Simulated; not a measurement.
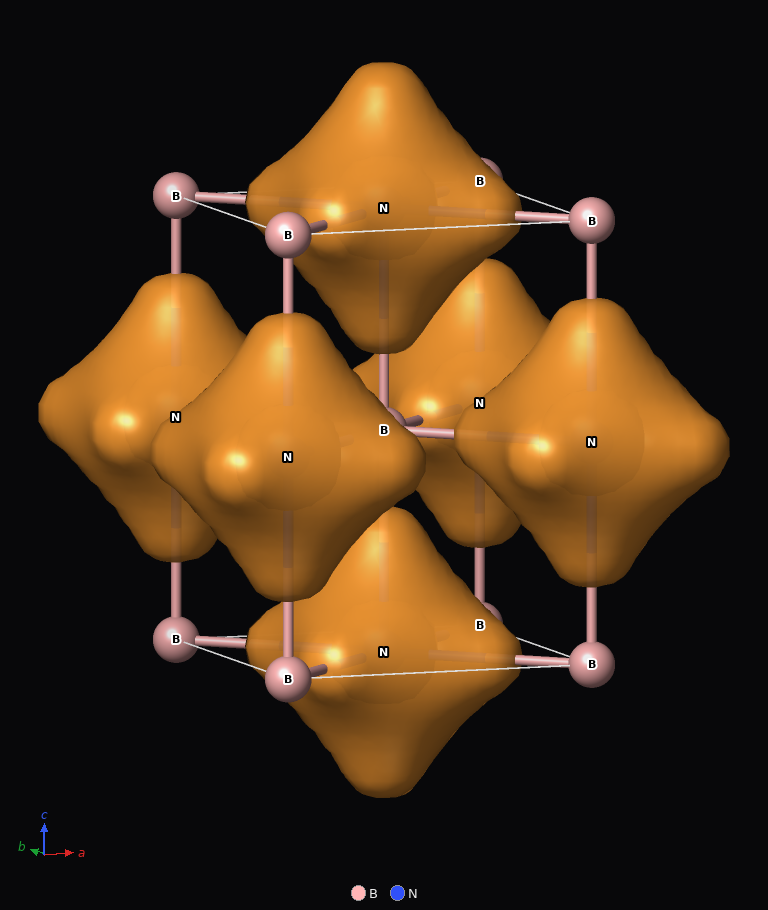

The picture shows: BN. Isosurface of the electron localisation function at 0.65 (orange), seen slightly off an axis. Only the valence region is drawn (cores and ρ < 0.01 e/Å³ removed). Sticks mark near contacts.

Space group I4/mmm; started from the rocksalt prototype, which need not be the ambient phase; changed on purpose from its base cell (biaxial xy strain +2.2%); computed pressure about −15 GPa in this cell.

The calculation used DFT, r2SCAN, plane waves, PAW.

Core electrons are frozen (PAW), and the valence fields are smoothed inside the atomic spheres.

Describe the localisation domains.

Answer. At this value the surface marks out two regions on N in which the atom's valence shell and bonds are merged, counted in one cell of 4 atoms. Any copies at cell faces, edges or corners count once.

Values along some short contacts:
B–N (1.75 Å): the ELF peaks at about 0.85 between the atoms.

Metal or insulator at this level of theory?

Answer. It is gapped, with a Kohn–Sham gap of 0.67 eV at the computed k-points, an upper bound to the gap of this method.

Run time: the r2SCAN single point behind this (2 atoms in its input) needed 1.7 s of wall time on 4 threads of Arm Neoverse N1, with a peak memory of 0.31 GiB. The command was `dft run input.yaml --threads 4 --pin off --max-ram 3686MiB --backend cpu --events-out ev --progress --plain --runs-dir out`. The host was shared with other jobs. The program was a development build.
